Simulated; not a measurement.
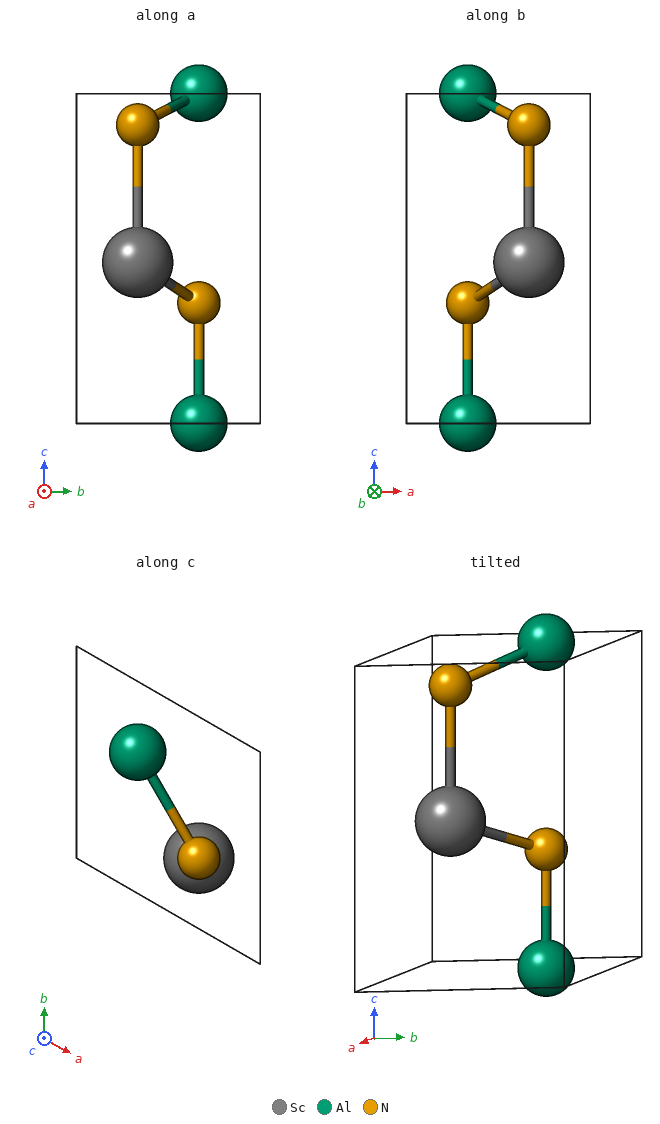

Crystal structure, ball-and-stick style, seen along the a axis, along the b axis, along the c axis and slightly off an axis. The frame is the conventional unit cell; atoms at its boundary are shown with their periodic copies.

Lattice parameters: a = 3.340 Å, b = 3.340 Å, c = 5.197 Å, α = 90.00°, β = 90.00°, γ = 120.00°. Put a along x and b in the xy plane.

Record the structure as a POSCAR file, with free fractional coordinates to two decimals.

```
Sc Al N
1.0
     3.340    0.000    0.000
    -1.670    2.892    0.000
     0.000    0.000    5.197
Sc Al N
1 1 2
Direct
  0.6667 0.3333 0.49
  0.3333 0.6667 0.00
  0.3333 0.6667 0.37
  0.6667 0.3333 0.90
```

It goes back to a structure type filled with these elements by a generator (whether the compound takes this form wasn't checked). Atoms and cell were optimised with DFT PBE, scalar-relativistic, plane waves, PAW.

Cost: the PBE cell relaxation behind this (4 atoms in its input) took 17 s (wall time) on one thread of Intel Xeon 6975P-C (Granite Rapids), with a peak memory of 0.44 GiB. The host was shared, so the time is rough. The program was a development build.
